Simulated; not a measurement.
System: antifluorite-type K$_{2}$Se, space group Fm-3m (No. 225), 3 atoms in the primitive cell, relaxed with r2SCAN; cubic a = 7.681 Å. Starting point: PBE, built-in PAW set, no spin polarisation, no spin-orbit coupling, 4×4×4 k mesh, 420 eV cutoff, fixed occupations. Many-body step: G0W0 with empty bands 426, screening cutoff 140 eV and frequency treatment contour deformation.

In PBE the smallest gap over these k points is 2.15 eV, with direct gaps of 2.28 eV at Γ, 3.37 eV at X and 3.64 eV at W.

Q: What does G0W0 give?

A: Over the k points that were corrected, the smallest gap goes from 2.15 eV in PBE (X to Γ) to 3.67 eV in G0W0 (X to Γ), a change of +1.52 eV (+71 %). Counted from the valence top, the lowest empty level moves by +1.52 eV at Γ, +1.58 eV at X and +1.62 eV at W; over the 8 points that were corrected the shifts run from +1.52 to +1.74 eV: a spread of 0.22 eV on a mean of 1.60 eV, so one scissor shift describes this level only roughly. The quasiparticle weight (renormalisation factor) lies between 0.74 and 0.82 for the top filled and first empty levels.

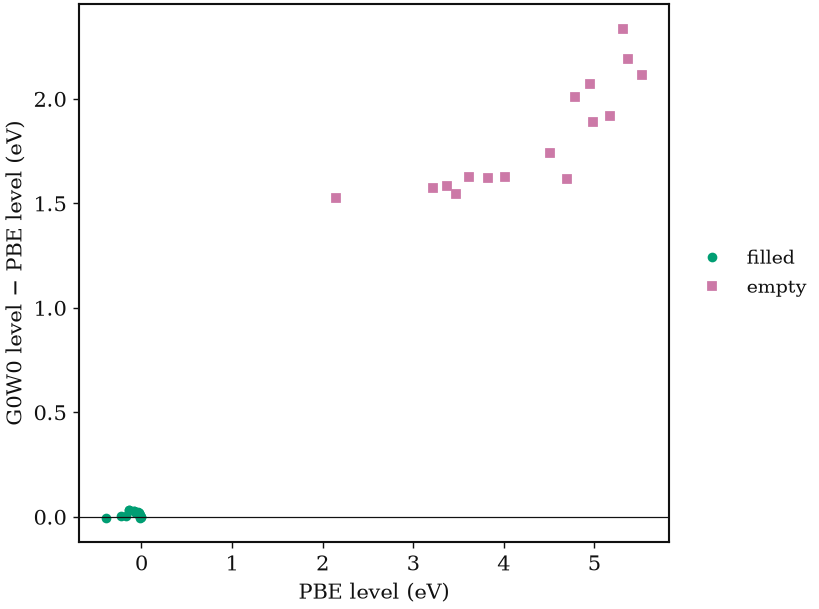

Change of each level from PBE to G0W0 against its PBE energy, both sets counted from their own valence top.

| k point | PBE direct gap (eV) | G0W0 direct gap (eV) |
| --- | --- | --- |
| Γ | 2.28 | 3.77 |
| X | 3.37 | 4.95 |
| W | 3.64 | 5.27 |

Spin-orbit coupling is left out, which matters for Se. The k mesh is thin for GW. The cell was built by a generator and needn't be a form met in nature. Bands, cutoffs and mesh are finite, so these values aren't at the basis limit.

Run time: the run behind this (3 atoms in its input) took 2.8 min on 2 threads of Intel Xeon Platinum 8488C (Sapphire Rapids). Command: `dft run input.yaml --threads 2 --pin off --max-ram 3686MiB --backend cpu --events-out ev --progress --plain --runs-dir out`. The host was shared, so the time is rough. The program was a development build.
